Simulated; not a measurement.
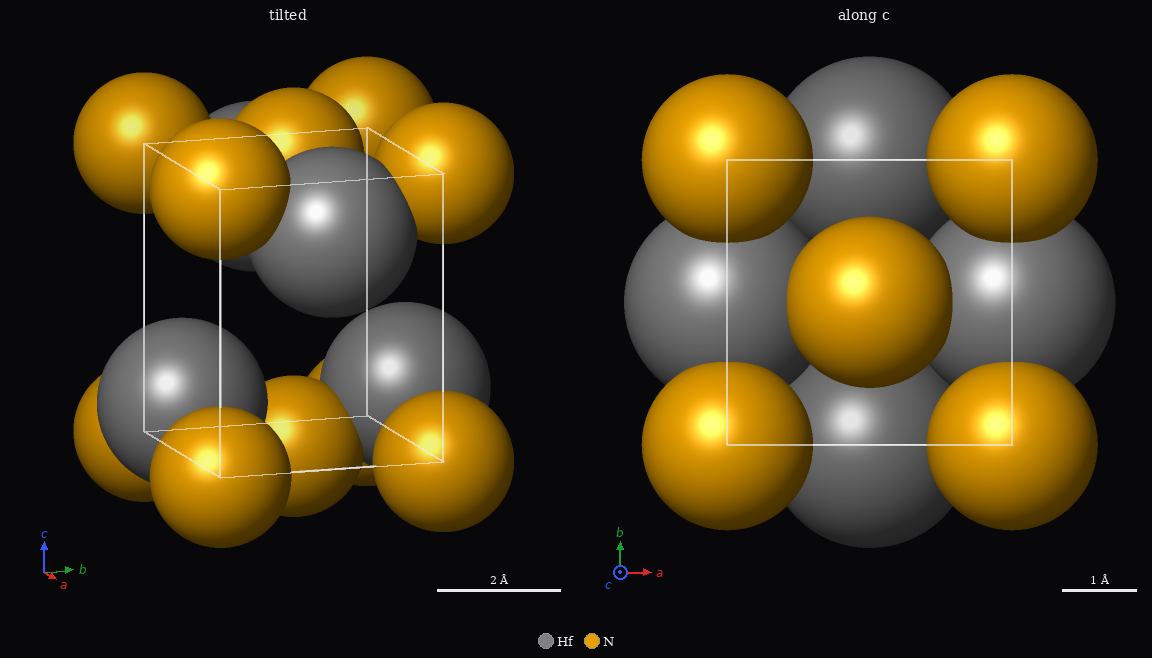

Drawn in the space-filling manner and seen slightly off an axis and along the c axis. Lines trace the edges of the conventional unit cell.

HfN, space group P4/nmm (No. 129), a = 3.857 Å, b = 3.857 Å, c = 4.818 Å, α = 90.00°, β = 90.00°, γ = 90.00°. Its origin is a structure type filled with these elements by a generator (whether the compound takes this form wasn't checked). Earlier steps of the study, as a rule a relaxation of our own, may have changed the cell and positions, so they can lie some per cent off the listed ones. It was the input of a calculation with the program.

This one geometry was computed with an electronic-structure code (DFT, plane waves, PAW) at five levels of theory: PBEsol, r2SCAN, PBE with spin-orbit coupling, PBE and LDA.

Q: Which level gives the highest pressure at this volume, and what does that say about its equilibrium volume?

A: Highest: PBE with spin-orbit coupling (-0.3 GPa) and PBE (0.0 GPa), which points to the largest equilibrium volume. Lowest, with the smallest volume: LDA (-7.9 GPa). Levels within 0.5 GPa of each other can't be told apart.

Q: How does the band gap change with the level of theory?

A: All levels give a metal.

Q: Collect the results in a table.

A:
| level | cutoff (eV) | k-mesh of the run's cell | gap (eV) | pressure (GPa) |
| --- | --- | --- | --- | --- |
| PBEsol | 420 | 10×10×8 | metal | -4.4 |
| r2SCAN | 500 | 10×10×8 | metal | -2.3 |
| PBE with spin-orbit coupling | 420 | 10×10×8 | metal | -0.3 |
| PBE | 420 | 10×10×8 | metal | 0.0 |
| LDA | 420 | 10×10×8 | metal | -7.9 |

Gaps are taken on the k-mesh, the band path or extra points of each run.

Wall-clock times with 4 atoms in the input: PBEsol single point, 10 s; LDA single point, 11 s; r2SCAN single point, 26 s; PBE single point, 55 s; PBE single point with spin-orbit coupling, 1.7 min. They ran on 2 threads of Arm Neoverse V2. Launch command: `dft run input.yaml --threads 2 --pin off --max-ram 2662MiB --backend cpu --events-out ev --progress --plain --runs-dir out`. The times give a sense of scale, and aren't a controlled comparison. The hosts were shared, so the times are rough. The program was a development build.
